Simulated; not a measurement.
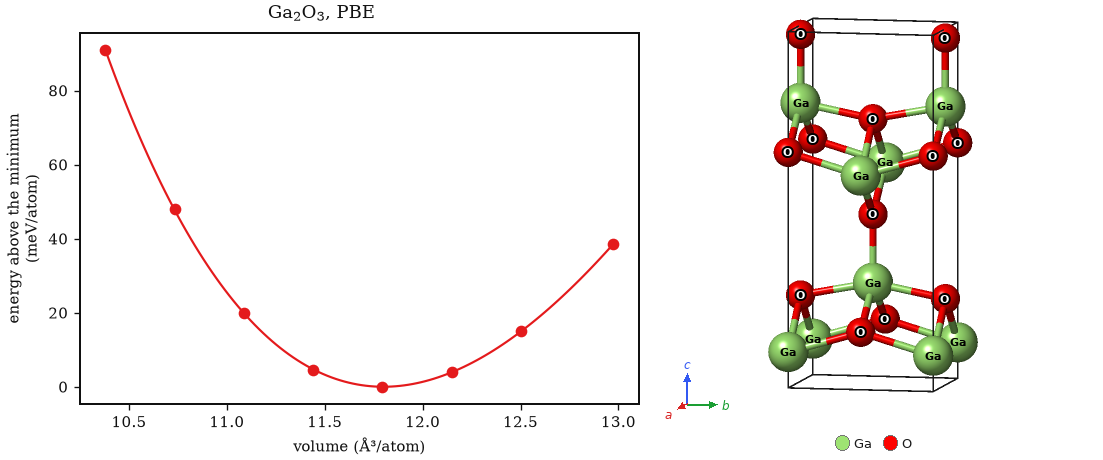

The plot gives the computed energy above the minimum against volume for Ga₂O₃, space group Amm2 (No. 38) (cell built by us, not taken from a database). The conventional cell is drawn beside the plot.

Structure:
```cif
data_structure
_symmetry_space_group_name_H-M 'P 1'
_symmetry_Int_Tables_number 1
_cell_length_a 3.0933
_cell_length_b 5.1962
_cell_length_c 5.1962
_cell_angle_alpha 44.918
_cell_angle_beta 90.000
_cell_angle_gamma 90.000
_cell_volume 58.97
loop_
_atom_site_label
_atom_site_type_symbol
_atom_site_fract_x
_atom_site_fract_y
_atom_site_fract_z
_atom_site_occupancy
Ga1 Ga 0.00000 0.10099 0.10099 1
Ga2 Ga 0.50000 0.78175 0.78175 1
O1 O 0.00000 0.66124 0.66124 1
O2 O 0.50000 0.97388 0.97388 1
O3 O 0.50000 0.24223 0.24223 1
```

Computed with an electronic-structure code: third-order Birch-Murnaghan fit to density functional energies at scaled volumes of the given relaxed cell, shape and atoms relaxed at each volume; energies count from the fitted minimum; plane waves with PAW datasets, Γ-centred k mesh. Level: PBE, no spin polarisation.

```json
{"setting": "wave cutoff", "value": "420 eV"}
{"setting": "k mesh", "value": "10×8×8"}
{"setting": "occupations", "value": "Gaussian"}
{"setting": "smearing width", "value": "0.02 eV"}
```

Question: What equilibrium volume and bulk modulus follow from the curve?

Answer: A third-order Birch–Murnaghan fit gives V0 = 11.80 Å³/atom, B0 = 129 GPa and B′ = 5.4.

Wall times with 5 atoms in the input, where recorded: PBE cell relaxation, 35 s; PBE fixed-volume relaxation (7 runs), 47 to 89 s each. They ran on one thread of Intel Xeon 6975P-C (Granite Rapids). Launch command: `dft run input.yaml --threads 1 --pin off --max-ram 2560MiB --backend cpu --events-out ev --progress --plain --runs-dir out`. Each time covers all that its run computed. The hosts were shared, so the times are rough. The program was a development build.
